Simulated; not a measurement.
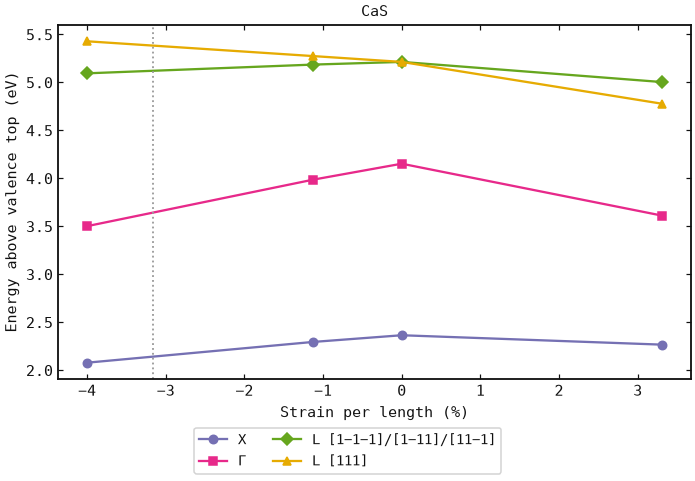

Lowest conduction level at each named k point, counted from the valence-band top at Γ. One run is left out (dotted line).

System: rocksalt CaS, space group Fm-3m (No. 225), 2 atoms in the primitive cell, relaxed with r2SCAN; unstrained, cubic a = 5.696 Å. The cell is strained biaxially in the (111) plane; the length along [111] is relaxed again with r2SCAN. Points keep the names of the unstrained cell; those that the strain makes unlike carry their directions on the cubic axes x, y, z. Method: PBE, built-in PAW set, no spin polarisation, no spin-orbit coupling, 8×8×8 k mesh, 420 eV cutoff, Fermi-Dirac smearing of 0.02 eV.

| strain | X (eV) | Γ (eV) | L [1−1−1]/[1−11]/[11−1] (eV) | L [111] (eV) |
| --- | --- | --- | --- | --- |
| −4 % | 2.08 | 3.50 | 5.09 | 5.43 |
| −1.13 % | 2.29 | 3.99 | 5.18 | 5.27 |
| 0 % | 2.36 | 4.15 | 5.21 | 5.21 |
| +3.31 % | 2.27 | 3.61 | 5.00 | 4.78 |

Question: What does the missing run, at −3.16 %, give?

Answer: Fits through the other points give 2.17 eV at X, 3.72 eV at Γ, 5.14 eV at L [1−1−1]/[1−11]/[11−1] and 5.40 eV at L [111] (parabolas). The run itself gives 2.15, 3.65, 5.13 and 5.38 eV; the largest miss is 0.07 eV, at Γ.

Question: How does the strain split the L points of the conduction band?

Answer: Unstrained, the L points are equivalent. At −4 % the lowest conduction level is 5.09 eV at L [1−1−1]/[1−11]/[11−1] and 5.43 eV at L [111] above the valence top, a splitting of 0.33 eV, or 83 meV for each 1 % of strain on average.

The strain splits the threefold valence top at Γ, and levels count from its highest part. LDA, GGA and most meta-GGA functionals understate gaps.

Cost: 5 timed runs behind this (PBE single point; inputs of 2 atoms) took 0.37 to 0.83 s of wall time each (median 0.69 s), on 4 threads of Intel Xeon 6975P-C (Granite Rapids), where recorded. Some hosts were shared, and the program was a development build.
